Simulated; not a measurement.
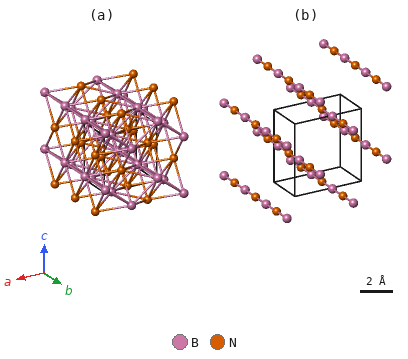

The structure of solid BN (built on the AuCd (B19) type) (coarse preliminary run) before (left) and after (right) a relaxation, at one scale.

A ball-and-stick model of the cell of the calculation, repeated 2 × 3 × 2 with one cell outlined, seen from a free direction.

Case: AuCd (B19) type (Pmma, No. 51).

Method: DFT r2SCAN, scalar-relativistic, plane waves, PAW.

Input file:
```yaml
crystal:
  lattice:
    - [3.7900769112, 0.0, 0.0]
    - [0.0, 2.5081391324, 0.0]
    - [0.0, 0.0, 3.8697003757]
  atoms:
    - { symbol: B, position: [0.75, 0.0, 0.687] }
    - { symbol: B, position: [0.25, 0.0, 0.313] }
    - { symbol: "N", position: [0.75, 0.5, 0.188], spin: 0.56 }
    - { symbol: "N", position: [0.25, 0.5, 0.812], spin: 0.56 }
basis:
  ecutwfc: 500
kpoints:
  mp_grid: { grid: [4, 6, 4] }
hamiltonian:
  xc: r2scan
scf:
  occupations: { method: gaussian, width: 0.1 }
  lower_state_search: "off"
output:
  forces: true
  stress: true
  eigenvalues: true
  populations: true
magnetization:
  spin_polarized: true
relax:
  adjacent_minimum: "off"
  f_tol: 0.04
  max_steps: 70
  cell: { stress_tol: 0.4 }
```

Run as
```bash
dft run input.yaml --threads 1 --pin off --max-ram 3072MiB --backend cpu --events-out ev --progress --plain --runs-dir out
```

Summarise the run.

Answer. The run was cut off at its time limit before it had confirmed the relaxation, so the last structure need not be the relaxed one. After 25 accepted moves (26 points after the start) the energy has fallen by 3862 meV per atom. The largest force component goes from 1.1 to 0.0032 eV/Å. Pressure: −34.21 GPa at the start and 1.07 GPa at the end. The SCF was repeated once at an unchanged geometry on a basis and grid sized afresh for the cell, which shifted the energy by 30.8 meV per atom at most. The largest moves relative to the cell, 2.16 Å, are those of B1 and B2. B2 goes along +c. By element the largest moves are B 2.16 Å, N 0.30 Å. Cell: a 3.790 → 4.814 Å (+27.0 %), b 2.508 → 2.605 Å (+3.9 %), c 3.870 → 4.942 Å (+27.7 %). Volume +68.5 %. Among the contacts that change: B1–N3 2.309 → 5.111 Å, B1–N4 2.323 → 3.690 Å, B1–B2 2.384 → 3.452 Å, B1–N3 (another image) 2.302 → 1.303 Å. The space group (tolerance 0.01 Å) goes from Pmma (No. 51) to Cmmm (No. 65). The program noted that the starting moments weren't kept. Cost: 6.5 min on 1 thread of Arm Neoverse V2, on a shared host, peak memory 0.46 GiB.
